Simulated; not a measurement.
# N in Ru(0001), 2x2: scattering by a point defect

How strong a scatterer is N in Ru(0001), 2x2, and does relaxation matter?

Program: an electronic-structure code. Level of theory: plane-wave DFT, PBE, PAW files; ballistic transport by layer matching (Landauer), zero bias; PAW set soft_1, in the first sound run; inputs show where later runs differ. Results are calculated unless marked as measured.

### 1. The structure

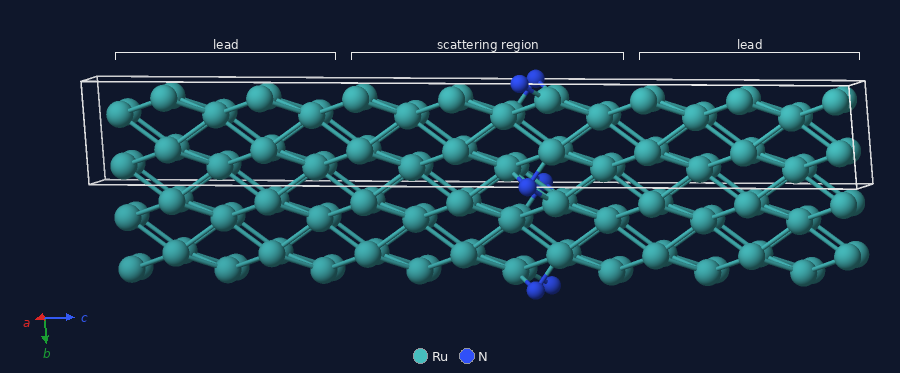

The cell as given, from the side, with the c axis across the page (ruthenium teal, nitrogen blue). 1×2×1 cells are drawn. Some periodic images of atoms are drawn too.

The cell holds 65 atoms: 64 Ru and 1 N. Cell: a = 5.412 Å, b = 5.412 Å, c = 34.255 Å, α = 90.0°, β = 90.0°, γ = 120.0°. It derives from Ru. Regions: lead, 40 atoms (40 Ru); scattering region, 25 atoms (24 Ru and 1 N). The structure is stacked along c, and the current runs across the ab planes.

### 2. Transmission at ideal sites

The defect sits in one plane of the supercell, all atoms on ideal sites; the layers about the cell's end are the lead. The mesh across the current, 12×12, is finer than the density's, because channels open and close sharply across the zone. Energies from -0.1 to 0.1 eV in steps of 0.05 eV are too few for the program's thermal sum, so it prints no conductance; for a metal the transmission near the Fermi level serves, at a fraction of the cost.

Contents of input.yaml:

```yaml
crystal:
  lattice:
    - [5.4116, 0.0, 0.0]
    - [-2.7058, 4.6865830751, 0.0]
    - [0.0, 0.0, 34.2552]
  atoms:
    - { symbol: Ru, position: [0.1666666667, 0.3333333333, 0.03125] }
    - { symbol: Ru, position: [0.1666666667, 0.8333333333, 0.03125] }
    - { symbol: Ru, position: [0.6666666667, 0.3333333333, 0.03125] }
    - { symbol: Ru, position: [0.6666666667, 0.8333333333, 0.03125] }
    - { symbol: Ru, position: [0.3333333333, 0.1666666667, 0.09375] }
    - { symbol: Ru, position: [0.3333333333, 0.6666666667, 0.09375] }
    - { symbol: Ru, position: [0.8333333333, 0.1666666667, 0.09375] }
    - { symbol: Ru, position: [0.8333333333, 0.6666666667, 0.09375] }
    - { symbol: Ru, position: [0.1666666667, 0.3333333333, 0.15625] }
    - { symbol: Ru, position: [0.1666666667, 0.8333333333, 0.15625] }
    - { symbol: Ru, position: [0.6666666667, 0.3333333333, 0.15625] }
    - { symbol: Ru, position: [0.6666666667, 0.8333333333, 0.15625] }
    - { symbol: Ru, position: [0.3333333333, 0.1666666667, 0.21875] }
    - { symbol: Ru, position: [0.3333333333, 0.6666666667, 0.21875] }
    - { symbol: Ru, position: [0.8333333333, 0.1666666667, 0.21875] }
    - { symbol: Ru, position: [0.8333333333, 0.6666666667, 0.21875] }
    - { symbol: Ru, position: [0.1666666667, 0.3333333333, 0.28125] }
    - { symbol: Ru, position: [0.1666666667, 0.8333333333, 0.28125] }
    - { symbol: Ru, position: [0.6666666667, 0.3333333333, 0.28125] }
    - { symbol: Ru, position: [0.6666666667, 0.8333333333, 0.28125] }
    - { symbol: Ru, position: [0.3333333333, 0.1666666667, 0.34375] }
    - { symbol: Ru, position: [0.3333333333, 0.6666666667, 0.34375] }
    - { symbol: Ru, position: [0.8333333333, 0.1666666667, 0.34375] }
    - { symbol: Ru, position: [0.8333333333, 0.6666666667, 0.34375] }
    - { symbol: Ru, position: [0.1666666667, 0.3333333333, 0.40625] }
    - { symbol: Ru, position: [0.1666666667, 0.8333333333, 0.40625] }
    - { symbol: Ru, position: [0.6666666667, 0.3333333333, 0.40625] }
    - { symbol: Ru, position: [0.6666666667, 0.8333333333, 0.40625] }
    - { symbol: Ru, position: [0.3333333333, 0.1666666667, 0.46875] }
    - { symbol: Ru, position: [0.3333333333, 0.6666666667, 0.46875] }
    - { symbol: Ru, position: [0.8333333333, 0.1666666667, 0.46875] }
    - { symbol: Ru, position: [0.8333333333, 0.6666666667, 0.46875] }
    - { symbol: Ru, position: [0.1666666667, 0.3333333333, 0.53125] }
    - { symbol: Ru, position: [0.1666666667, 0.8333333333, 0.53125] }
    - { symbol: Ru, position: [0.6666666667, 0.3333333333, 0.53125] }
    - { symbol: Ru, position: [0.6666666667, 0.8333333333, 0.53125] }
    - { symbol: Ru, position: [0.3333333333, 0.1666666667, 0.59375] }
    - { symbol: Ru, position: [0.3333333333, 0.6666666667, 0.59375] }
    - { symbol: Ru, position: [0.8333333333, 0.1666666667, 0.59375] }
    - { symbol: Ru, position: [0.8333333333, 0.6666666667, 0.59375] }
    - { symbol: Ru, position: [0.1666666667, 0.3333333333, 0.65625] }
    - { symbol: Ru, position: [0.1666666667, 0.8333333333, 0.65625] }
    - { symbol: Ru, position: [0.6666666667, 0.3333333333, 0.65625] }
    - { symbol: Ru, position: [0.6666666667, 0.8333333333, 0.65625] }
    - { symbol: "N", position: [0.0, 0.0, 0.5625] }
    - { symbol: Ru, position: [0.3333333333, 0.1666666667, 0.71875] }
    - { symbol: Ru, position: [0.3333333333, 0.6666666667, 0.71875] }
    - { symbol: Ru, position: [0.8333333333, 0.1666666667, 0.71875] }
    - { symbol: Ru, position: [0.8333333333, 0.6666666667, 0.71875] }
    - { symbol: Ru, position: [0.1666666667, 0.3333333333, 0.78125] }
    - { symbol: Ru, position: [0.1666666667, 0.8333333333, 0.78125] }
    - { symbol: Ru, position: [0.6666666667, 0.3333333333, 0.78125] }
    - { symbol: Ru, position: [0.6666666667, 0.8333333333, 0.78125] }
    - { symbol: Ru, position: [0.3333333333, 0.1666666667, 0.84375] }
    - { symbol: Ru, position: [0.3333333333, 0.6666666667, 0.84375] }
    - { symbol: Ru, position: [0.8333333333, 0.1666666667, 0.84375] }
    - { symbol: Ru, position: [0.8333333333, 0.6666666667, 0.84375] }
    - { symbol: Ru, position: [0.1666666667, 0.3333333333, 0.90625] }
    - { symbol: Ru, position: [0.1666666667, 0.8333333333, 0.90625] }
    - { symbol: Ru, position: [0.6666666667, 0.3333333333, 0.90625] }
    - { symbol: Ru, position: [0.6666666667, 0.8333333333, 0.90625] }
    - { symbol: Ru, position: [0.3333333333, 0.1666666667, 0.96875] }
    - { symbol: Ru, position: [0.3333333333, 0.6666666667, 0.96875] }
    - { symbol: Ru, position: [0.8333333333, 0.1666666667, 0.96875] }
    - { symbol: Ru, position: [0.8333333333, 0.6666666667, 0.96875] }
kpoints:
  mp_grid: { grid: [5, 5, 1] }
hamiltonian:
  xc: pbe
  pseudopotentials: { kind: paw, paw: { folder: soft_1 } }
scf:
  occupations: { method: fermi_dirac, width: 0.1 }
output:
  transmission: { leads: [[0, 8]], kmesh: [12, 12], e_range: [-0.1, 0.1], de: 0.05 }
  write_potential: true
  write_density: true
  volumetric_format: npy
  elf: true
```

Launch:

```sh
dft run input.yaml --threads 4 --pin off --max-ram 15360MiB --backend cpu --events-out ev --progress --plain --runs-dir out
```

Numbers of over 12 decimals in the logs are rounded to 6 here.

What it wrote:

```text
Engine: dft, aarch64-unknown-linux-gnu
Pseudopotentials: kind: paw
Pseudopotential: Ru, paw, valence charge 16, recommended cutoff 420 eV (normal), soft_1/Ru.paw
Pseudopotential: N, paw, valence charge 5, recommended cutoff 420 eV (normal), soft_1/N.paw
Functional definition: PBE
  parameter kappa = 0.804
  parameter beta = 0.066725
  exchange = pbe_x(kappa = kappa, mu = beta*pi^2/3)
  correlation = pbe_c(beta = beta)
Crystal: 65 atoms, lattice volume = 868.777 Å³
Basis set: ecut = 420 eV, 16909 PW (Γ)
Bands: 618, of which v1, the nominal top of the filled ones, is band 515 counted from 1 (514 counted from 0)
Symmetry: 12 space group operations
Space group: P-3m1 (ITA 164), of the structure as read, at distance tolerance 9.5e-5 Å
k-points: 5 of 25
Non-local potential: Ru, projectors of the file, l = 0: 3, l = 1: 2, l = 2: 2, l = 3: 1
Non-local potential: N, projectors of the file, l = 0: 2, l = 1: 2, l = 2: 1
PAW form: soft (Blöchl's): semilocal exchange-correlation on the pseudo side does not see the compensation charge
PAW one-centre angular grid: Ru, 590 points (default); XC on 64 Gauss nodes
PAW one-centre angular grid: N, 110 points (default); XC on 64 Gauss nodes
Initial density: superposition of atomic densities (chi_scale 0.1, normalization cell, long waves of neutral atoms (reshape's long-wave potential 2.65 eV rms, cloud 2.17 Å wide))
Initial wavefunctions: pseudopotential atomic-orbital guess
Functional: x = pbe(κ = 0.804, μ = 0.219515), c = pbe(β = 0.066725)
SCF iter   1: F=—  HF=-376659.734770 eV  |F-HF|=—  |Δ(HF+E_count)|=         —  Δρ=1.23e-1  dr2=1.55e2  ethr=3.10e-3  ⟨swp⟩=5.0  Hψ=9898  notcnv=0  defer=1
preconditioner: auto → Kerker (q_TF=auto, 2.806 Å⁻¹)  [metal: Δε(μ)=0.017 eV  Ē_g=5.421 eV  σ=0.100 eV  W_gap=0.04  n_scr=348 (ndim 8)  ℏωp=28.6 eV  f_vac=0.000  D(μ)=60.34/eV (n_scr^D=572)]
SCF iter   2: F=—  HF=-376628.022777 eV  |F-HF|=—  |Δ(HF+E_count)|=    3.17e1  Δρ=5.93e-2  dr2=3.93e1  ethr=3.10e-3  ⟨swp⟩=3.0  Hψ=6295  notcnv=0  defer=48
SCF iter   3: F=—  HF=-376619.482254 eV  |F-HF|=—  |Δ(HF+E_count)|=    8.54e0  Δρ=9.42e-3  dr2=1.31e0  ethr=3.10e-3  ⟨swp⟩=2.6  Hψ=4803  notcnv=0  defer=48
SCF iter   4: F=—  HF=-376619.517017 eV  |F-HF|=—  |Δ(HF+E_count)|=   3.48e-2  Δρ=1.25e-3  dr2=1.47e-1  ethr=1.27e-4  ⟨swp⟩=1.4  Hψ=3557  notcnv=0  defer=48
SCF iter   5: F=—  HF=-376619.514992 eV  |F-HF|=—  |Δ(HF+E_count)|=   2.03e-3  Δρ=4.29e-4  dr2=6.94e-3  ethr=1.43e-5  ⟨swp⟩=1.0  Hψ=3041  notcnv=0  defer=48
SCF iter   6: F=—  HF=-376619.514873 eV  |F-HF|=—  |Δ(HF+E_count)|=   1.18e-4  Δρ=1.14e-4  dr2=1.07e-3  ethr=6.75e-7  ⟨swp⟩=2.0  Hψ=4461  notcnv=0  defer=48
SCF iter   7: F=—  HF=-376619.514844 eV  |F-HF|=—  |Δ(HF+E_count)|=   2.97e-5  Δρ=3.42e-5  dr2=1.55e-5  ethr=1.04e-7  ⟨swp⟩=1.0  Hψ=3041  notcnv=0  defer=48
SCF iter   8: F=—  HF=-376619.516867 eV  |F-HF|=—  |Δ(HF+E_count)|=   2.02e-3  Δρ=7.67e-6  dr2=8.63e-6  ethr=1.51e-9  ⟨swp⟩=2.2  Hψ=4311  notcnv=0  defer=48
SCF iter   9: F=—  HF=-376619.516867 eV  |F-HF|=—  |Δ(HF+E_count)|=   9.17e-8  Δρ=2.04e-6  dr2=1.13e-7  ethr=8.39e-10  ⟨swp⟩=1.0  Hψ=3041  notcnv=0  defer=48
SCF iter  10: F=-376619.516867 eV  HF=-376619.516867 eV  |F-HF|=4.82e-8  |Δ(HF+E_count)|=   1.15e-8  Δρ=4.90e-7  dr2=4.90e-8  ethr=9.72e-12  ⟨swp⟩=8.0  Hψ=6656  notcnv=0
SCF 1 converged in 10 iterations: F = -376619.516867 eV  dr2 = 4.90e-8
  greatest PAW one-centre occupation: 1.000 electrons in one spin orbital (limit 2), on the Ru atom at site 39 (counted from 0), in its partial waves of l = 0
transmission: 120 of 1197 steps passed
transmission: 240 of 1197 steps passed
[...]
transmission: 1197 of 1197 steps passed
SCF converged after 10 iterations
Free energy (F): -376619.516867 eV
Harris-Foulkes:  -376619.516867 eV  (|F-HF|=4.82e-8)
Internal energy: -376617.372665 eV  (E = F + TS)
E sigma→0 (E₀):  -376618.444766 eV
Entropy (-TS):   -2.144202 eV (-32.988 meV/atom)
Fermi energy:    23.510044 eV
--- Per-component energies (eV) ---
  E_band       = -3429.671119
  E_kinetic    = 29631.478373
  E_local      = -81661.307660  (includes V_loc(G=0)·N_el)
  E_nonlocal   = 26441.234936
  E_hartree    = 27175.566021
  E_xc         = -10957.787926
  E_vxc        = -13859.299078  (∫ρ·V_xc dr)
  E_paw        = -224229.250038  (= ΣΔE_a)
  E_vpaw       = -18332.954979  (= ΣTr[D̂ρ^β])
  E_aug_tail   = 0.040583  (compensation charges beyond the density's cutoff)
  E_ewald      = -143017.346954
  E_smearing   = -2.144202  (= −TS)
  E_closure    = 0.000000  (closes the sum)
  Σ components = -376619.516867   (vs F -376619.516867, Δ=0.00e0)
--- Band table (eV; the first three rows and the last of 5) ---
  k-point 0: bands = [... 511 lower, 24.2049, 24.2334, 24.2334, 24.2599, 24.2599, 24.3878, 24.3878, 24.4393, ... 99 higher]
  k-point 1: bands = [... 511 lower, 23.8774, 23.8849, 23.9539, 23.9761, 23.9880, 23.9939, 23.9959, 24.0343, ... 99 higher]
  k-point 2: bands = [... 511 lower, 23.2828, 23.2920, 23.2980, 23.3139, 23.3682, 23.4113, 23.4672, 23.4744, ... 99 higher]
  k-point 4: bands = [... 511 lower, 23.1283, 23.1450, 23.3039, 23.3715, 23.4170, 23.4371, 23.4590, 23.4803, ... 99 higher]
--- Transmission ---
  basis      : 223 plane waves across, 63 finite elements along
  points     : 19, standing for a mesh of 12 x 12
  energies   : 5 from -0.100000 to 0.100000 eV about the Fermi level, 0.050000 eV apart; the leads are filled to 0.000000 eV, and channels, transmission and decay are at 0.000000 eV
  crystal 0  : Ru8, at the sites [0, 8], period 4.2819 Å, over 34.26 Å; its Hamiltonian steps by up to 3.7 meV
    offset         : up to 0.0000 Å between an atom of the period and one for which it stands
    channels       : 5.930556e0 a spin
    conductance    : none, the energies end too early or step too widely for 300 K: set another output.transmission.e_range or a lower de, or, where they end at an eighth of basis.ecutwfc, a higher one
  junction   : crystal 0 to crystal 0, 2.84 to 32.81 Å
    transmission   : 4.264067e0 a spin
    conductance    : none, the energies end too early or step too widely for 300 K: set another output.transmission.e_range or a lower de, or, where they end at an eighth of basis.ecutwfc, a higher one
```

Run time: 5.6 min. Hardware: 4 threads of Arm Neoverse V1, shared host; peak memory 8.7 GiB; 19 min of CPU time.

This run has no spin polarisation although its electron count is odd.

Numbers from this step:

* free energy: -376619.5169 eV
* energy at zero smearing: -376618.4448 eV
* Fermi energy: 23.51 eV
* cell area: 25.36 Å²
* transmission per spin nearest the Fermi level: 4.264
* open channels per spin nearest the Fermi level: 5.931
* step of the lead's potential: 3.7 meV

Per spin. Table of transmission, zone mean by energy, zero at the Fermi level:

| energy (eV) | transmission, zone mean |
| --- | --- |
| -0.1000 | 4.16 |
| -0.0500 | 4.32 |
| 0.0000 | 4.26 |
| 0.0500 | 4.18 |
| 0.1000 | 3.98 |

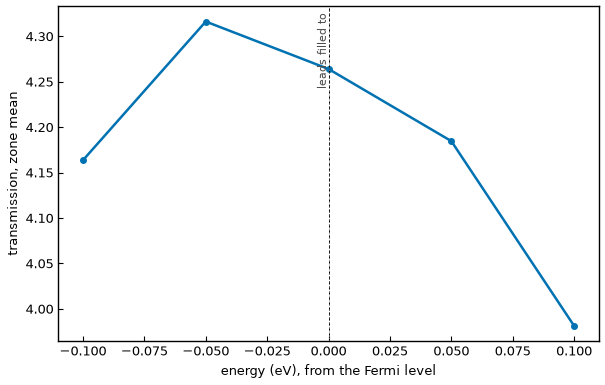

Transmission, zone mean, plotted against energy.

Per spin. Table of open channels, zone mean, lead by energy, zero at the Fermi level:

```csv
energy (eV),"open channels, zone mean, lead"
-0.1000,5.64
-0.0500,6.01
0.0000,5.93
0.0500,5.81
0.1000,5.22
```

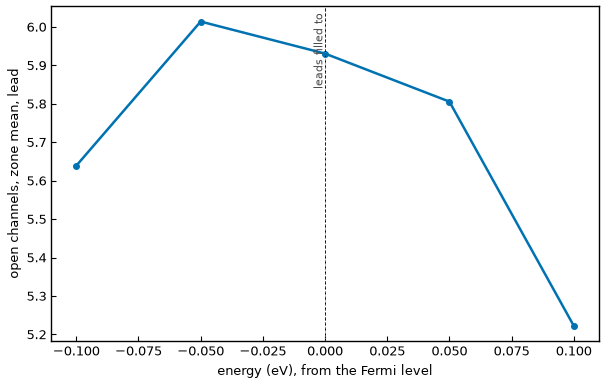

Open channels, zone mean, lead against energy.

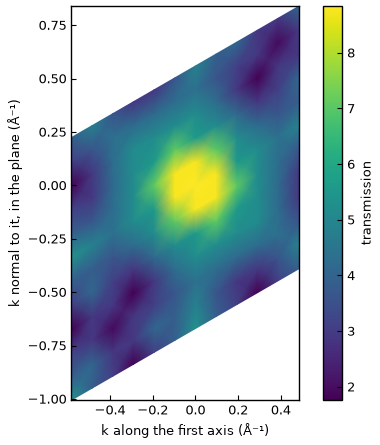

Transmission over k1 and k2. At 0.0000 eV from the Fermi level.

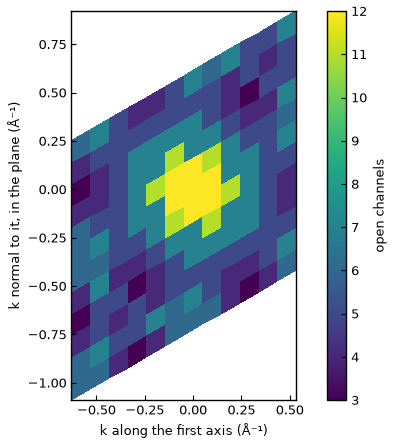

Open channels over k1 and k2. At 0.0000 eV from the Fermi level.

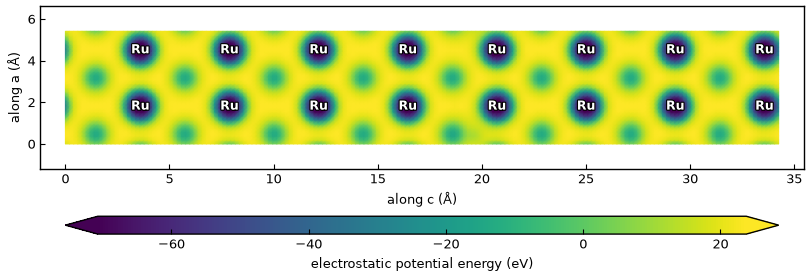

Electrostatic potential energy in the ca plane at fractional y = 0.167, with atoms of Ru within 0.2 Å of it. With pseudopotentials it is smooth inside the atoms' cores, unlike the true potential.

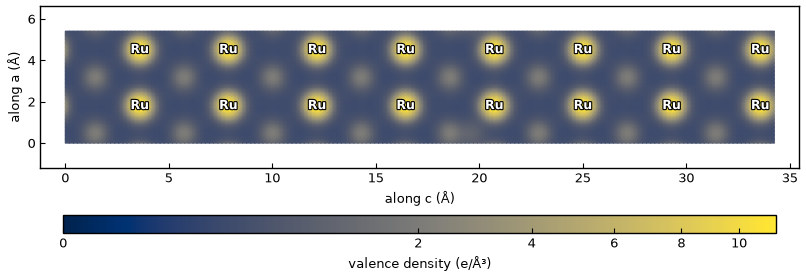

Valence density in the ca plane at fractional y = 0.167, with atoms of Ru within 0.2 Å of it. It is the smooth field of the valence electrons, not physical close to the nuclei. The colour scale is stretched toward low values.

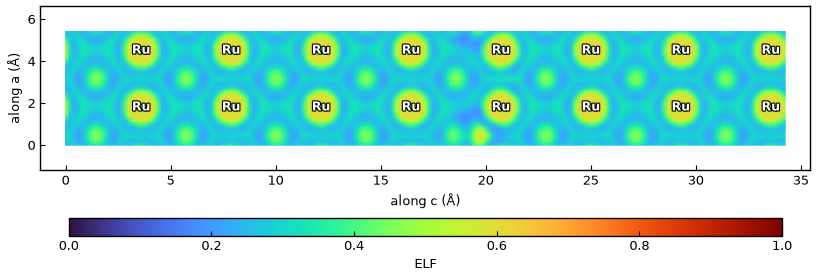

ELF in the ca plane at fractional y = 0.167, with atoms of Ru within 0.2 Å of it. It is the smooth field of the valence electrons, not physical close to the nuclei.

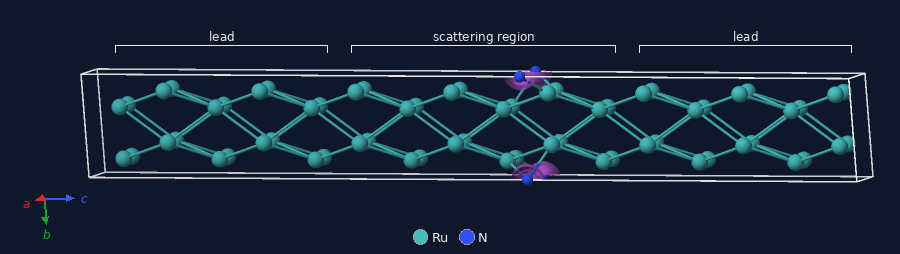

Surface of ELF = 0.68.

Over the solved energies the transmission per spin lies between 3.98 and 4.32, out of 5.72 channels of the lead on average (up to 6.01).

### 3. Resistance at ideal sites

This step: plane-wave DFT, PBE, PAW files; ballistic transport by layer matching (Landauer), zero bias; area resistance of the defect plane and resistivity an atomic per cent; PAW set soft_1.

Numbers from this step:

```
area resistance                                                                                 : 0.2160 fΩ m²
T over the leads' mean channel count                                                            : 0.7192
resistivity per at.% scaled from this dense plane, with the factor 3/4 for isotropic scattering : 3.027 µΩ cm
```

Averaged over the energies near the Fermi level, 71.9 % of the channels pass, which makes 0.216 fΩ m².

By hand, with T and the leads' channels N averaged over the energies near the Fermi level: RA = A (h/2e²)(1/T − 1/N) = 25.36×10⁻²⁰ m² × 12 906 Ω × (1/4.255 − 1/5.917) = 0.216 fΩ m². Per atomic per cent: RA × A / V_atom × 0.01 × 3/4 = 3.03 µΩ cm, with the host's V_atom = 13.57 Å³.

(Part 1 of 3 ends here.)

[Logs are printed without paths, hosts, clocks, repeated set-up lines and the standing remarks that a program may print on its own settings, such as how far it seeks lower states.]

[Hosts, paths, dates, database ids (printed as entryN), source tags and the programs' standing remarks are cut or masked in the printed files.]
